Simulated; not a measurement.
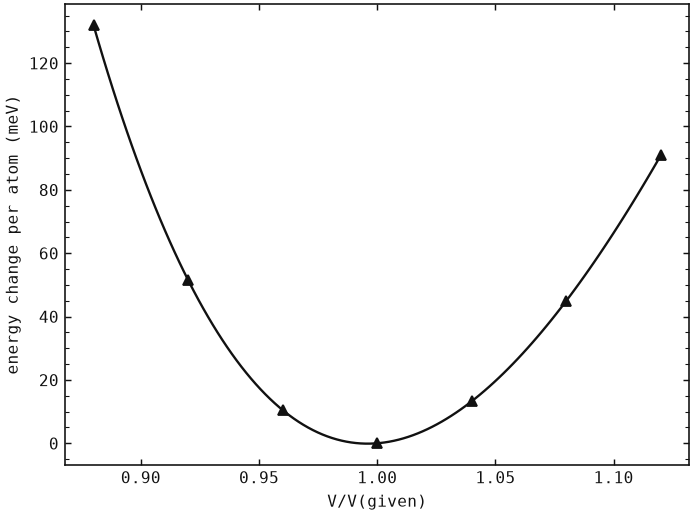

The picture above shows the energy change per atom against V/V(given) for Rh, space group Fd-3m (No. 227).

Starting cell:
```cif
data_structure
_symmetry_space_group_name_H-M 'P 1'
_symmetry_Int_Tables_number 1
_cell_length_a 3.9709
_cell_length_b 3.9709
_cell_length_c 3.9709
_cell_angle_alpha 60.000
_cell_angle_beta 60.000
_cell_angle_gamma 60.000
_cell_volume 44.27
loop_
_atom_site_label
_atom_site_type_symbol
_atom_site_fract_x
_atom_site_fract_y
_atom_site_fract_z
_atom_site_occupancy
Rh1 Rh 0.12500 0.12500 0.12500 1
Rh2 Rh 0.87500 0.87500 0.87500 1
```

How it was computed, with an electronic-structure code: plane-wave DFT, scalar-relativistic PAW made under PBE with cores redone for the functional, no dispersion; the given relaxed cell is scaled uniformly, energy at zero smearing counts from the unscaled cell, pressure at the given Fermi-Dirac smearing is positive in compression. Level: BLYP, no spin polarisation.

wave cutoff 420 eV; smearing width 0.1 eV; k mesh 11×11×11.

V(given) is 22.14 Å³/atom.

This calculation gives: equilibrium volume 22.05 Å³/atom and bulk modulus 109 GPa.

Now the level changes from BLYP to RPBE, each curve being scaled from that level's own relaxed cell. What happens?

The equilibrium volume falls from 22.05 to 21.42 Å³/atom (−2.9 %) and the bulk modulus rises from 109 to 117 GPa (+7.3 %).

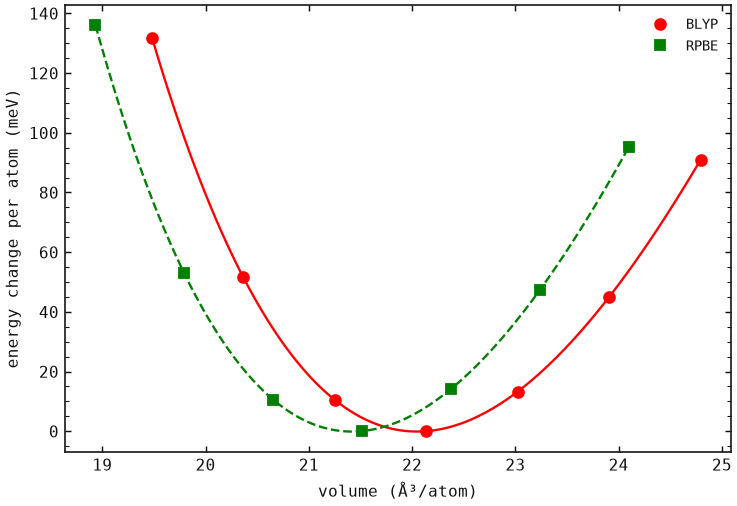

The two results together.

V0 and the bulk modulus come from third-order Birch–Murnaghan fits.

Wall-clock times with 2 atoms in the input: RPBE equation of state (7 runs), 1.2 to 1.7 s each; BLYP equation of state (7 runs), 1.2 to 2.4 s each. They ran on 2 threads of Arm Neoverse V1. Launch command of the longest: `dft run input.yaml --threads 2 --pin off --max-ram 5120MiB --backend cpu --events-out ev --progress --plain --runs-dir out`. Each time covers all that its run computed. The hosts were shared, so the times are rough. The program was a development build.
